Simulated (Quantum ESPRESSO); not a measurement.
Relaxation of cell and atoms, with input and output: Sr$_{2}$O (part 1 of 2)

System: Sr$_{2}$O (6 atoms in the cell).
Method: Kohn-Sham DFT of a periodic cell, LDA, SSSP 1.3 efficiency PBE, no spin polarisation (Quantum ESPRESSO 7.5).

The structure was made by a generator; it need not be a known phase.

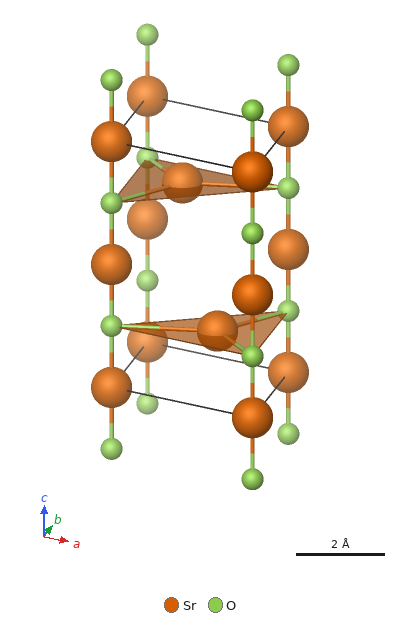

Fig. 1: The input geometry (polyhedral view of the cell of the calculation, seen slightly off an axis; polyhedra are completed across the faces of the cell). An atom can appear more than once, as a periodic image.

Input file
```
&CONTROL
  calculation = 'vc-relax'
  prefix = 'pwscf'
  outdir = './tmp'
  pseudo_dir = './pseudo'
  tprnfor = .true.
  tstress = .true.
  disk_io = 'low'
  nstep = 40
  forc_conv_thr = 0.0004
  etot_conv_thr = 1d-05
/
&SYSTEM
  ibrav = 0
  nat = 6
  ntyp = 2
  ecutwfc = 55
  ecutrho = 440
  nbnd = 36
  input_dft = 'pz'
  occupations = 'smearing'
  smearing = 'fd'
  degauss = 0.00367493
/
&ELECTRONS
  conv_thr = 1.2d-09
  electron_maxstep = 120
  mixing_beta = 0.5
/
&IONS
  ion_dynamics = 'bfgs'
/
&CELL
  cell_dynamics = 'bfgs'
  press = 0
  press_conv_thr = 0.3
/
ATOMIC_SPECIES
Sr    87.6200 Sr_pbe_v1.uspp.F.UPF
O     15.9990 O.pbe-n-kjpaw_psl.0.1.UPF
CELL_PARAMETERS angstrom
   4.2757420800    0.0000000000    0.0000000000
  -2.1378710400    3.7029012600    0.0000000000
   0.0000000000    0.0000000000    5.8038191900
ATOMIC_POSITIONS angstrom
Sr     2.1378710614    1.2343004077    1.4509547975
Sr    -0.0000000214    2.4686008523    4.3528643925
Sr     0.0000000000    0.0000000000    0.0000000000
Sr     0.0000000000    0.0000000000    2.9019095950
O      0.0000000000    0.0000000000    1.4509547975
O      0.0000000000    0.0000000000    4.3528643925
K_POINTS automatic
4 4 3 0 0 0
```

Run as:
```bash
OMP_NUM_THREADS=1 pw.x -in pw.in > pw.out
```

Log
```
This program is part of the open-source Quantum ESPRESSO suite
     for quantum simulation of materials; please cite
         "P. Giannozzi et al., J. Phys.:Condens. Matter 21 395502 (2009);
         "P. Giannozzi et al., J. Phys.:Condens. Matter 29 465901 (2017);
         "P. Giannozzi et al., J. Chem. Phys. 152 154105 (2020);
          URL
     in publications or presentations arising from this work. More details at

     file O.pbe-n-kjpaw_psl.0.1.UPF: wavefunction(s)  2P renormalized

     IMPORTANT: XC functional enforced from input :
     Exchange-correlation= PZ
                           (   1   1   0   0   0   0   0)
     Any further DFT definition will be discarded
     Please, verify this is what you really want

     Message from routine setup:
     using ibrav=0 with symmetry is DISCOURAGED, use correct ibrav instead

     G-vector sticks info
     --------------------
     sticks:   dense  smooth     PW     G-vecs:    dense   smooth      PW
     Sum        1969     979    283                96541    34029    5157

     Using Slab Decomposition

     bravais-lattice index     =            0
     lattice parameter (alat)  =       8.0800  a.u.
     unit-cell volume          =     620.1034 (a.u.)^3
     number of atoms/cell      =            6
     number of atomic types    =            2
     number of electrons       =        52.00
     number of Kohn-Sham states=           36
     kinetic-energy cutoff     =      55.0000  Ry
     charge density cutoff     =     440.0000  Ry
     scf convergence threshold =      1.2E-09
     mixing beta               =       0.5000
     number of iterations used =            8  plain     mixing
     energy convergence thresh.=      1.0E-05
     force convergence thresh. =      4.0E-04
     press convergence thresh. =      3.0E-01
     Exchange-correlation= PZ
                           (   1   1   0   0   0   0   0)
     nstep                     =           40

     celldm(1)=   8.079982  celldm(2)=   0.000000  celldm(3)=   0.000000
     celldm(4)=   0.000000  celldm(5)=   0.000000  celldm(6)=   0.000000

     crystal axes: (cart. coord. in units of alat)
               a(1) = (   1.000000   0.000000   0.000000 )
               a(2) = (  -0.500000   0.866025   0.000000 )
               a(3) = (   0.000000   0.000000   1.357383 )

     reciprocal axes: (cart. coord. in units 2 pi/alat)
               b(1) = (  1.000000  0.577350 -0.000000 )
               b(2) = (  0.000000  1.154701  0.000000 )
               b(3) = (  0.000000 -0.000000  0.736712 )

     PseudoPot. # 1 for Sr read from file:
     Sr_pbe_v1.uspp.F.UPF
     Pseudo is Ultrasoft + core correction, Zval = 10.0
     Generated by new atomic code, or converted to UPF format
     Using radial grid of  883 points,  6 beta functions with:
                l(1) =   0
                l(2) =   0
                l(3) =   1
                l(4) =   1
                l(5) =   2
                l(6) =   2
     Q(r) pseudized with  6 coefficients,  rinner =    1.400   1.400   1.400
                                                       1.400   1.400

     PseudoPot. # 2 for O  read from file:
     O.pbe-n-kjpaw_psl.0.1.UPF
     Pseudo is Projector augmented-wave + core cor, Zval =  6.0
     Generated using "atomic" code by A. Dal Corso  v.5.0.99 svn rev. 10869
     Shape of augmentation charge: BESSEL
     Using radial grid of 1095 points,  4 beta functions with:
                l(1) =   0
                l(2) =   0
                l(3) =   1
                l(4) =   1
     Q(r) pseudized with 0 coefficients

     atomic species   valence    mass     pseudopotential
     Sr               10.00    87.62000     Sr( 1.00)
     O                 6.00    15.99900     O ( 1.00)

     24 Sym. Ops., with inversion, found (12 have fractional translation)

   Cartesian axes

     site n.     atom                  positions (alat units)
         1        Sr     tau(   1) = (   0.5000000   0.2886751   0.3393457  )
         2        Sr     tau(   2) = (  -0.0000000   0.5773503   1.0180372  )
         3        Sr     tau(   3) = (   0.0000000   0.0000000   0.0000000  )
         4        Sr     tau(   4) = (   0.0000000   0.0000000   0.6786915  )
         5        O      tau(   5) = (   0.0000000   0.0000000   0.3393457  )
         6        O      tau(   6) = (   0.0000000   0.0000000   1.0180372  )

     number of k points=     8  Fermi-Dirac smearing, width (Ry)=  0.0037
                       cart. coord. in units 2pi/alat
        k(    1) = (   0.0000000   0.0000000   0.0000000), wk =   0.0416667
        k(    2) = (   0.0000000   0.0000000   0.2455706), wk =   0.0833333
        k(    3) = (   0.0000000   0.2886751   0.0000000), wk =   0.2500000
        k(    4) = (   0.0000000   0.2886751   0.2455706), wk =   0.5000000
        k(    5) = (   0.0000000  -0.5773503   0.0000000), wk =   0.1250000
        k(    6) = (   0.0000000  -0.5773503   0.2455706), wk =   0.2500000
        k(    7) = (   0.2500000   0.4330127   0.0000000), wk =   0.2500000
        k(    8) = (   0.2500000   0.4330127   0.2455706), wk =   0.5000000

     Dense  grid:    96541 G-vectors     FFT dimensions: (  54,  54,  80)

     Smooth grid:    34029 G-vectors     FFT dimensions: (  40,  40,  54)

     Check: negative core charge=   -0.000001

     Initial potential from superposition of free atoms

     starting charge      51.8654, renormalised to      52.0000

     negative rho (up, down):  2.414E-01 0.000E+00
     Starting wfcs are   60 randomized atomic wfcs

     Self-consistent Calculation

     iteration #  1     ecut=    55.00 Ry     beta= 0.50
     Davidson diagonalization with overlap
     ethr =  1.00E-02,  avg # of iterations =  2.6

     negative rho (up, down):  2.414E-01 0.000E+00

     total energy              =    -357.75982012 Ry
     estimated scf accuracy    <       1.50607694 Ry

     iteration #  2     ecut=    55.00 Ry     beta= 0.50
     Davidson diagonalization with overlap
     ethr =  2.90E-03,  avg # of iterations =  3.5

     negative rho (up, down):  2.405E-01 0.000E+00

     total energy              =    -358.24347826 Ry
     estimated scf accuracy    <       0.44025891 Ry

     iteration #  3     ecut=    55.00 Ry     beta= 0.50
     Davidson diagonalization with overlap
     ethr =  8.47E-04,  avg # of iterations =  2.8

     negative rho (up, down):  2.413E-01 0.000E+00

     total energy              =    -358.32527147 Ry
     estimated scf accuracy    <       0.00590929 Ry

     iteration #  4     ecut=    55.00 Ry     beta= 0.50
     Davidson diagonalization with overlap
     ethr =  1.14E-05,  avg # of iterations = 10.5

     negative rho (up, down):  2.419E-01 0.000E+00

     total energy              =    -358.32666391 Ry
     estimated scf accuracy    <       0.00108099 Ry

     iteration #  5     ecut=    55.00 Ry     beta= 0.50
     Davidson diagonalization with overlap
     ethr =  2.08E-06,  avg # of iterations =  3.9

     negative rho (up, down):  2.420E-01 0.000E+00

     total energy              =    -358.32672825 Ry
     estimated scf accuracy    <       0.00004735 Ry

     iteration #  6     ecut=    55.00 Ry     beta= 0.50
     Davidson diagonalization with overlap
     ethr =  9.10E-08,  avg # of iterations =  2.8

     negative rho (up, down):  2.420E-01 0.000E+00

     total energy              =    -358.32673818 Ry
     estimated scf accuracy    <       0.00000213 Ry

     iteration #  7     ecut=    55.00 Ry     beta= 0.50
     Davidson diagonalization with overlap
     ethr =  4.10E-09,  avg # of iterations =  3.9

     negative rho (up, down):  2.420E-01 0.000E+00

     total energy              =    -358.32673912 Ry
     estimated scf accuracy    <       0.00000076 Ry

     iteration #  8     ecut=    55.00 Ry     beta= 0.50
     Davidson diagonalization with overlap
     ethr =  1.46E-09,  avg # of iterations =  2.0

     negative rho (up, down):  2.420E-01 0.000E+00

     total energy              =    -358.32673935 Ry
     estimated scf accuracy    <       0.00000009 Ry

     iteration #  9     ecut=    55.00 Ry     beta= 0.50
     Davidson diagonalization with overlap
     ethr =  1.65E-10,  avg # of iterations =  2.0

     negative rho (up, down):  2.420E-01 0.000E+00

     total energy              =    -358.32673937 Ry
     estimated scf accuracy    <          3.0E-09 Ry

     iteration # 10     ecut=    55.00 Ry     beta= 0.50
     Davidson diagonalization with overlap
     ethr =  5.80E-12,  avg # of iterations =  3.8

     negative rho (up, down):  2.420E-01 0.000E+00

     End of self-consistent calculation

          k = 0.0000 0.0000 0.0000 (  4261 PWs)   bands (ev):

   -24.6961 -22.9306 -20.0826 -19.8080 -17.5879 -11.8493  -5.5207  -5.2734
    -5.2734  -2.7435  -2.7435  -2.7124  -2.7124  -2.4369  -1.8097  -1.4994
    -1.4994   2.8993   2.8993   5.3398   8.1468   8.1468  11.6842  11.7547
    14.8338  14.8338  14.8609  17.0566  17.0566  17.9513  19.5101  19.5101
    19.5901  19.5902  19.9934  21.1835

          k = 0.0000 0.0000 0.2456 (  4286 PWs)   bands (ev):

   -24.3798 -23.5529 -19.9041 -19.8166 -16.4608 -13.8237  -4.9102  -4.9102
    -3.9217  -3.9217  -2.8396  -2.2948  -1.9645  -1.9645  -1.9602  -1.6140
    -1.6140   1.9546   4.0749   4.0749   6.5864   6.5864  12.4937  13.7102
    15.3374  15.3374  15.6687  16.3587  16.3587  17.5401  18.3011  19.5622
    19.5622  20.4452  20.4452  20.4572

          k = 0.0000 0.2887 0.0000 (  4279 PWs)   bands (ev):

   -24.6626 -22.9246 -20.0060 -19.8676 -17.7194 -11.8439  -5.5669  -5.4378
    -5.0834  -3.5237  -2.7431  -2.7312  -2.4812  -1.9591  -1.8021  -1.4381
    -1.3699   2.8260   3.1590   5.2976   8.0750   8.1641  11.7150  12.9878
    14.7335  15.6304  15.6580  16.9892  17.0756  17.0886  17.7831  18.8795
    19.3010  19.3975  20.5489  21.2366

          k = 0.0000 0.2887 0.2456 (  4282 PWs)   bands (ev):

   -24.3482 -23.5305 -19.9063 -19.8671 -16.5253 -13.8373  -5.0689  -4.8056
    -4.0484  -4.0299  -2.8505  -2.4353  -2.1766  -1.8135  -1.5952  -1.4867
    -1.4511   1.9478   4.0402   4.2219   6.5485   6.6256  13.4401  13.9601
    15.0487  15.4776  16.0319  16.5289  16.6486  17.9494  18.4813  19.5457
    19.5835  20.1646  20.4460  20.7677

          k = 0.0000-0.5774 0.0000 (  4230 PWs)   bands (ev):

   -24.6283 -22.9186 -19.9656 -19.8819 -17.8596 -11.8384  -5.5826  -5.5638
    -4.9263  -3.8754  -2.7735  -2.7584  -2.4492  -2.0792  -1.8461  -1.2109
    -0.9153   2.7567   3.4155   5.2493   8.0079   8.1872  11.7350  13.5487
    14.7614  15.6745  16.7893  17.1180  17.3150  17.9227  18.2551  18.9880
    19.4927  19.8064  19.9178  20.0499

          k = 0.0000-0.5774 0.2456 (  4258 PWs)   bands (ev):

   -24.3159 -23.5078 -19.9313 -19.8957 -16.5891 -13.8501  -5.2089  -4.7134
    -4.2117  -4.1640  -2.9106  -2.1651  -2.0299  -1.8475  -1.6953  -1.3916
    -1.2877   1.9378   4.0476   4.3775   6.5329   6.6726  14.0602  14.0631
    15.0866  15.6982  16.1728  16.8643  17.2139  18.4167  18.8824  19.1371
    19.9634  20.1406  20.2137  20.5555

          k = 0.2500 0.4330 0.0000 (  4262 PWs)   bands (ev):

   -24.6284 -22.9186 -19.9277 -19.9207 -17.8584 -11.8385  -5.5715  -5.4623
    -5.1454  -3.7118  -3.2074  -2.4998  -2.2136  -1.9750  -1.5749  -1.5156
    -1.1484   2.9531   3.2646   5.2491   8.0558   8.1367  11.7360  13.8051
    13.8905  16.1534  16.7315  16.8241  16.9934  18.5911  19.1127  19.2157
    19.5542  19.6870  19.8888  20.4987

          k = 0.2500 0.4330 0.2456 (  4266 PWs)   bands (ev):

   -24.3159 -23.5079 -19.9151 -19.9119 -16.5888 -13.8501  -5.2097  -5.0102
    -3.9554  -3.8771  -2.8955  -2.2980  -2.2105  -2.0654  -1.7812  -1.2443
    -1.0714   1.9383   4.1096   4.2828   6.5837   6.6550  14.0380  14.3866
    14.4152  15.3993  16.7086  17.3740  17.3837  17.8780  18.5376  19.5467
    19.8203  19.9214  20.2089  20.8552

     the Fermi energy is    15.7635 ev

!    total energy              =    -358.32673937 Ry
     estimated scf accuracy    <          1.1E-10 Ry
     smearing contrib. (-TS)   =      -0.00143237 Ry
     internal energy E=F+TS    =    -358.32530701 Ry

     The total energy is F=E-TS. E is the sum of the following terms:
     one-electron contribution =     -86.87604321 Ry
     hartree contribution      =      74.30408718 Ry
     xc contribution           =     -90.17923948 Ry
     ewald contribution        =    -238.04756384 Ry
     one-center paw contrib.   =     -17.52654766 Ry

     convergence has been achieved in  10 iterations

     negative rho (up, down):  2.420E-01 0.000E+00

     Forces acting on atoms (cartesian axes, Ry/au):

     atom    1 type  1   force =     0.00000000   -0.00000000   -0.00000000
     atom    2 type  1   force =     0.00000000    0.00000000    0.00000000
     atom    3 type  1   force =     0.00000000    0.00000000    0.00000000
     atom    4 type  1   force =     0.00000000    0.00000000   -0.00000000
     atom    5 type  2   force =    -0.00000000   -0.00000000   -0.00000000
     atom    6 type  2   force =     0.00000000   -0.00000000   -0.00000000

     Total force =     0.000000     Total SCF correction =     0.000000
```

The LDA cell relaxation behind this (6 atoms in its input) took 5.8 min of wall time on one thread of Intel Xeon Platinum 8375C (Ice Lake). The host was shared with other jobs, which can slow a run.
